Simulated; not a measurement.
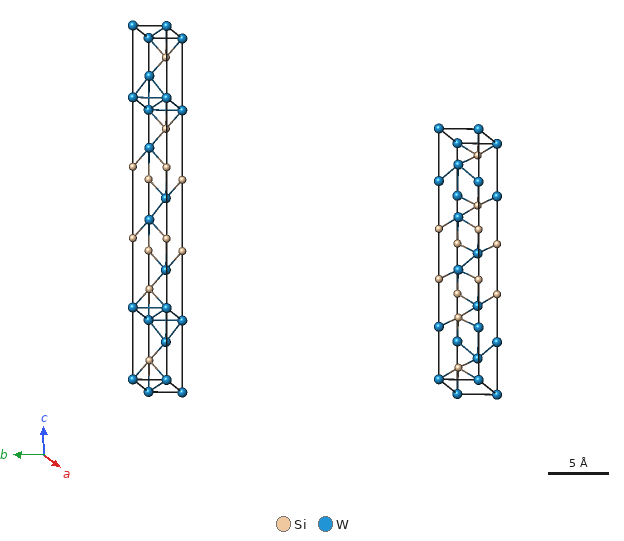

Two geometries of crystalline Si2W3 (built on the tetradymite_166 type) (coarse preliminary run), drawn at one scale. One is the start of a relaxation, the other its converged end. A ball-and-stick model of the conventional cell (3 times the calculation's cell), seen from a free direction. Lengths and directions refer to the drawn axes.

Theory: DFT PBE, scalar-relativistic, plane waves, PAW. Settings: plane-wave cutoff 420 eV; k-point mesh 6 × 6 × 6; occupations gaussian; smearing width 0.1 eV; no spin polarisation; cell and atoms relaxed; force threshold 0.04 eV/Å; at most 70 steps.

> Which one is relaxed?

The left one is the relaxed one. Case: tetradymite type (R-3m, No. 166). Over 15 accepted moves (19 points after the start) the energy falls by 2.660 eV per cell of the calculation. Largest force component: 2.1 eV/Å at the start, 0.016 eV/Å at the end. The pressure goes from 22.23 to −0.05 GPa. The line search rejected the trial steps at points 7, 10 of the run, counted from 0. The SCF was repeated twice at an unchanged geometry on a basis and grid sized afresh for the cell, which shifted the energy by 0.258 eV per cell of the calculation at most. The largest moves relative to the cell, 0.21 Å, are those of W atoms. By element the largest moves are W 0.21 Å, Si 0.03 Å. The drawn cell changes as follows: a = b 3.325 → 2.827 Å (−15.0 %), c 23.117 → 32.624 Å (+41.1 %); the volume changes by +2.0 %. Some distances before and after: W–W 3.325 → 2.827 Å, Si–Si 3.325 → 2.827 Å, Si–W 2.330 → 2.658 Å, Si–W 2.462 → 2.699 Å. Among the angles between lasting bonds that change: Si–W–Si 91.0° → 64.2°, W–Si–W 91.0° → 64.2°, W–Si–W 91.9° → 116.3°. The space group stays R-3m (No. 166). Cost: 87 s on 1 thread of Arm Neoverse V2 (shared host), peak memory 0.36 GiB.
